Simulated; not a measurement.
# GeSi: a failed or faulty run and its cure

System: GeSi (Pmma, 4 atoms in the cell).
Method of run A: DFT, PBE, plane waves, PAW.

The structure was built on a prototype by a generator. The geometry comes from this level: r2SCAN. Text and figures count atoms from 1; the logs count them from 0 in places.

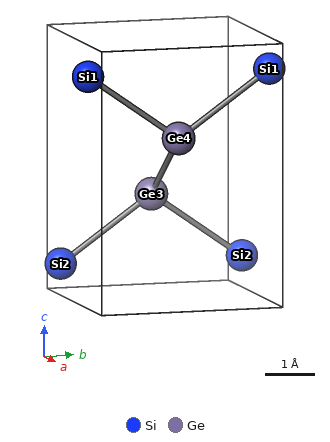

**Figure 1.** The structure (ball-and-stick view of the cell of the calculation, seen slightly off an axis; atoms are numbered from 1 in the order of the input). Near neighbours in the crystal (not all of them lie inside the picture): Si has 2 Ge at 2.40 Å and 2 Si at 2.37 Å; Ge has 2 Ge at 2.44 Å and 2 Si at 2.40 Å.

**The input, run A**
```yaml
crystal:
  lattice:
    - [3.9252813522, 0.0, 0.0]
    - [0.0, 3.9305886222, 0.0]
    - [0.0, 0.0, 5.5368564565]
  atoms:
    - { symbol: Si, position: [0.75, 0.0, 0.8799877307] }
    - { symbol: Si, position: [0.25, 0.0, 0.1200122693] }
    - { symbol: Ge, position: [0.25, 0.5, 0.3693836835] }
    - { symbol: Ge, position: [0.75, 0.5, 0.6306163165] }
kpoints:
  mp_grid: { grid: [4, 4, 4] }
hamiltonian:
  xc: pbe
scf:
  occupations: { method: fixed }
  n_extra_bands: 5
  convergence: { dr2_threshold: 0.0 }
  max_iter: 59
output:
  forces: true
  stress: true
  eigenvalues: true
```

Launched with:
```bash
dft run input.yaml --threads 4 --pin off --max-ram 3686MiB --backend cpu --events-out ev --progress --plain --runs-dir out
```

Hardware: 4 threads of AMD EPYC (Zen 3), 192 GiB of memory available, shared host.

**Output (run A)**
```
Error: invalid value for `scf.convergence.dr2_threshold`: must be finite and > 0; got 0 eV
```

Q: What should be changed in this input?

A: Some settings of this run were drawn to be unusual or wrong. The program refused the input: “invalid value for `scf.convergence.dr2_threshold`: must be finite and > 0; got 0 eV”

A run of the same system that converges differs from this input as follows (lines with − go, lines with + come):
```diff
-  convergence: { dr2_threshold: 0.0 }
-  max_iter: 59
```

**Output, shortened to warnings, some set-up lines, iterations and results (run B)**
```
Basis set: ecut = 420 eV, 1691 PW (Γ), exchange–correlation on 54×54×80 points (8 copies of the dense FFT grid, shifted against one another)
Symmetry: 8 space group operations
k-points: 27 of 64
Initial density: superposition of atomic densities (neutral atoms: chi_scale 0, normalization atom), corrected by the library's trained network
[...]
SCF iter   1: F=—  HF=-9861.347743 eV  |F-HF|=—  |Δ(HF+E_count)|=         —  Δρ=1.45e-3  dr2=1.34e-3  ethr=1.77e-3  ⟨swp⟩=4.0  Hψ=2522  notcnv=0  defer=76
SCF iter   2: F=—  HF=-9861.347004 eV  |F-HF|=—  |Δ(HF+E_count)|=   7.39e-4  Δρ=8.82e-4  dr2=5.11e-4  ethr=3.73e-6  ⟨swp⟩=2.0  Hψ=1377  notcnv=0  defer=81
SCF iter   3: F=—  HF=-9861.346949 eV  |F-HF|=—  |Δ(HF+E_count)|=   5.44e-5  Δρ=4.63e-4  dr2=1.67e-4  ethr=1.42e-6  ⟨swp⟩=2.0  Hψ=943  notcnv=0  defer=81
SCF iter   4: F=—  HF=-9861.346981 eV  |F-HF|=—  |Δ(HF+E_count)|=   3.12e-5  Δρ=1.56e-4  dr2=1.44e-5  ethr=4.65e-7  ⟨swp⟩=2.6  Hψ=1038  notcnv=0  defer=63
SCF iter   5: F=—  HF=-9861.346947 eV  |F-HF|=—  |Δ(HF+E_count)|=   3.33e-5  Δρ=3.57e-5  dr2=8.92e-7  ethr=3.99e-8  ⟨swp⟩=2.0  Hψ=1078  notcnv=0  defer=28
SCF iter   6: F=-9861.346948 eV  HF=-9861.346948 eV  |F-HF|=1.42e-9  |Δ(HF+E_count)|=   5.18e-7  Δρ=6.68e-6  dr2=2.95e-8  ethr=2.78e-10  ⟨swp⟩=8.3  Hψ=3464  notcnv=0
SCF 1 converged in 6 iterations: F = -9861.346948 eV  dr2 = 2.95e-8
SCF converged after 6 iterations
Free energy (F): -9861.346948 eV
Harris-Foulkes:  -9861.346948 eV  (|F-HF|=1.42e-9)
Internal energy: -9861.346948 eV  (E = F + TS)
E sigma→0 (E₀):  -9861.346948 eV
Fermi energy:    7.508638 eV
--- Per-component energies (eV) ---
  E_band       = -303.856544
  E_kinetic    = 304.103494
  E_local      = -5650.590312  (includes V_loc(G=0)·N_el)
  E_nonlocal   = 889.852586
  E_hartree    = 2504.228632
  E_xc         = -261.550757
  E_vxc        = -222.815757  (∫ρ·V_xc dr)
  E_paw        = -5066.358953  (= ΣΔE_a)
  E_vpaw       = -632.871340  (= ΣTr[D̂ρ^β])
  E_aug_tail   = 0.000590  (compensation charges beyond the density's cutoff)
  E_ewald      = -2581.032228
  E_smearing   = -0.000000  (= −TS)
  E_closure    = -0.000000  (closes the sum)
  Σ components = -9861.346948   (vs F -9861.346948, Δ=0.00e0)
--- Forces (eV/Å), atoms counted from 1 ---
  atom   1  Si    -0.00000000     0.00000000     0.08891994
  atom   2  Si     0.00000000    -0.00000000    -0.08891994
  atom   3  Ge    -0.00000000     0.00000000    -0.08506237
  atom   4  Ge     0.00000000    -0.00000000     0.08506237
  max |Σ_I F_I| component: 1.39e-17 eV/Å
--- Stress (GPa, compression-positive) ---
        2.695532       0.000000      -0.000000
        0.000000       2.774638      -0.000000
       -0.000000      -0.000000       1.495979
  P = ⅓ Tr σ = 2.3220 GPa (23.220 kbar)
```

**The two runs side by side**

| quantity | run A | run B |
| --- | --- | --- |
| outcome | refused | converged |
| free energy per atom (eV) | – | −2465.3367 |
| gap on the mesh (eV) | – | 0.37 |
| pressure (GPa) | – | 2.32 |
| volume per atom (Å³) | – | 21.36 |
| largest force (eV/Å) | – | 0.089 |
| SCF iterations | – | 6 |
| irreducible k-points | – | 27 |
| plane waves at Γ | – | 1691 |
